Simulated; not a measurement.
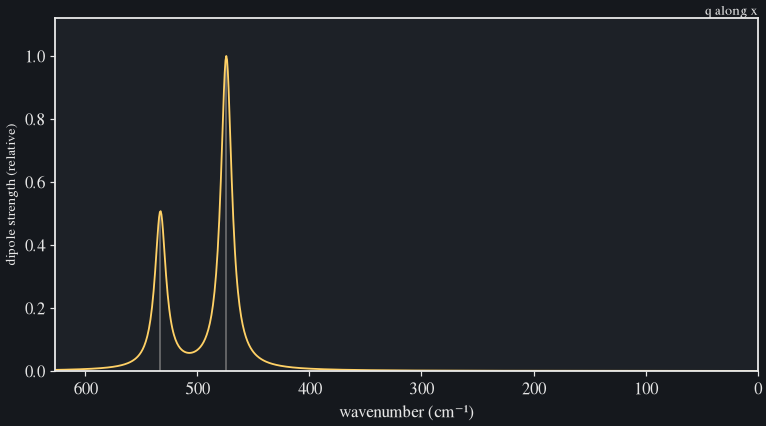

The plot gives the computed polar optical modes, transverse and longitudinal, approaching the zone centre along x for AlP, space group F-43m (No. 216) (cell built by us, not taken from a database). Lines are broadened by Lorentzians of 12 cm⁻¹ full width; the spectrum is scaled to its strongest line.

The given structure:
```cif
data_structure
_symmetry_space_group_name_H-M 'P 1'
_symmetry_Int_Tables_number 1
_cell_length_a 3.7933
_cell_length_b 3.7933
_cell_length_c 3.7933
_cell_angle_alpha 60.000
_cell_angle_beta 60.000
_cell_angle_gamma 60.000
_cell_volume 38.60
loop_
_atom_site_label
_atom_site_type_symbol
_atom_site_fract_x
_atom_site_fract_y
_atom_site_fract_z
_atom_site_occupancy
Al1 Al 0.00000 0.00000 0.00000 1
P1 P 0.25000 0.25000 0.25000 1
```

Computed with an electronic-structure code: optical phonons of an insulator on the approach to the zone centre along x, y and z with the field of polar modes, imaginary frequencies are negative; plane waves with PAW datasets. Level: r2SCAN with D3(BJ), no spin polarisation.

| setting | value |
| --- | --- |
| wave cutoff | 500 eV |
| k mesh | 10×10×10 |
| occupations | fixed |
| pressure | 5.2 GPa |

Q: Which of the stronger lines are transverse and which longitudinal?

A: The transverse (TO, twofold) lines lie at 474.2 and the longitudinal (LO) ones at 533.0 cm⁻¹, the same along x, y and z by the cubic symmetry.

Note: dispersion damping borrowed.

Timing: the r2SCAN+D3(BJ) phonon run behind this needed 3.8 min of wall time on one thread of Arm Neoverse N1, with a peak memory of 1.2 GiB. Command: `dft run input.yaml --threads 1 --pin off --max-ram 2560MiB --backend cpu --events-out ev --progress --plain --runs-dir out`. The host was shared, so the time is rough. The program was a development build.
